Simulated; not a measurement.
System: WF₅, space group P6/mmm, 6 atoms in the cell.

```cif
data_structure
_symmetry_space_group_name_H-M 'P6/mmm'
_symmetry_Int_Tables_number 191
_cell_length_a 2.9941
_cell_length_b 2.9941
_cell_length_c 12.4729
_cell_angle_alpha 90.000
_cell_angle_beta 90.000
_cell_angle_gamma 120.000
_cell_volume 96.83
loop_
_atom_site_label
_atom_site_type_symbol
_atom_site_symmetry_multiplicity
_atom_site_Wyckoff_symbol
_atom_site_fract_x
_atom_site_fract_y
_atom_site_fract_z
_atom_site_occupancy
W1 W 1 b 0.00000 0.00000 0.50000 1
F1 F 1 a 0.00000 0.00000 0.00000 1
F2 F 2 e 0.00000 0.00000 0.13217 1
F3 F 2 e 0.00000 0.00000 0.64569 1
```

Computed with an electronic-structure code: DFT PBE, scalar-relativistic, plane waves, PAW, no spin polarisation, 12×12×4 k mesh, Gaussian smearing of 0.1 eV.

What will the band structure and density of states look like? The path is Γ–M–K–Γ–A–L–H–A|L–M|H–K.

A metal: bands cross the Fermi level along this path. At Γ the nearest levels lie 0.56 eV below and 0.14 eV above the Fermi level. The density of states at the Fermi level isn't well fixed here: it changes fast, and within 0.3 eV it runs from 0.53 to 9.1 per eV and cell.

The structure is an invented one, so it need not be a known or stable phase. The electron count is odd and the run has no spin polarisation, so a magnetic state may lie lower. Spin-orbit coupling is left out, which matters for W.

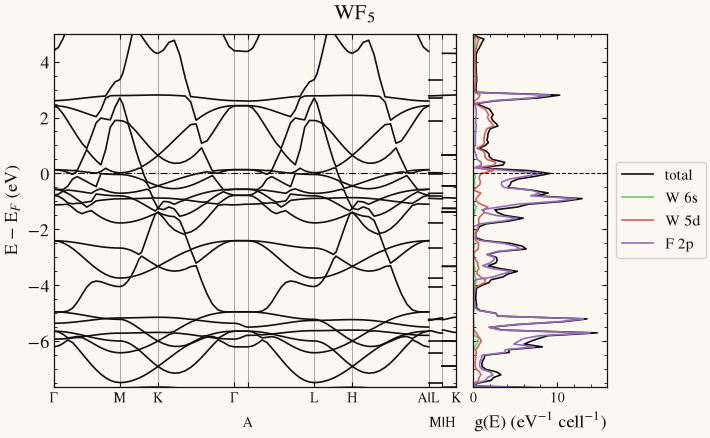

Band structure and density of states. Energies are counted from the Fermi level. The partial curves are projected on Löwdin-orthogonalised atomic shells.

Cost: the PBE single point behind this (6 atoms in its input) took 41 s of wall time on one thread of Intel Xeon 6975P-C (Granite Rapids), with a peak memory of 0.59 GiB. The command was `dft run input.yaml --threads 1 --pin off --max-ram 2560MiB --backend cpu --events-out ev --progress --plain --runs-dir out`. The host was shared, and the program was a development build.
